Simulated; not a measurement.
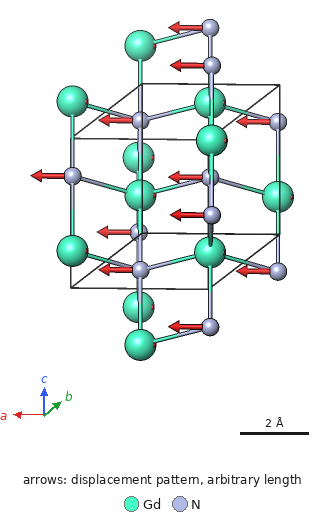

Normal modes of a crystal of GdN (a generated structure), space group P6₃/mmc (No. 194), at the zone centre. The optical levels lie at 103i, 131 (×2), 159, 315, 379 (×2), 380 (×2) cm⁻¹. One mode is drawn. The red arrows are the displacements of the atoms (eigenvector over the root of the mass), of arbitrary overall length and sign. The picture is a ball-and-stick view of the cell of the calculation, seen from a free direction.

Level of theory: DFT PBE, scalar-relativistic, plane waves, PAW. (plane-wave cutoff 420 eV; k-point mesh 12 × 12 × 6; occupations gaussian; smearing width 0.02 eV; collinear spin)

Frequencies are those without the non-analytic (LO–TO) term.

### Which of these frequencies is the drawn mode's?

The level at 380 cm⁻¹. This is the E₁u mode (doubly degenerate; one member of the set is drawn), the highest optical level (1 lower level is imaginary, so the structure is unstable), infrared-active by symmetry. The N sublattice moves against the Gd sublattice, along a; it stretches short Gd–N bonds (2.36 Å); the kinetic energy is shared as N 92 %, Gd 8 %. Its infrared intensity is 79 (D/Å)²/amu for the set.

Cost: the PBE phonon run behind this took 10 min of wall time on 4 threads of Arm Neoverse V2, with a peak memory of 3.9 GiB. Command: `dft run input.yaml --threads 4 --pin off --max-ram 8192MiB --backend cpu --events-out ev --progress --plain --runs-dir out`. The host was shared with other jobs. The program was a development build.
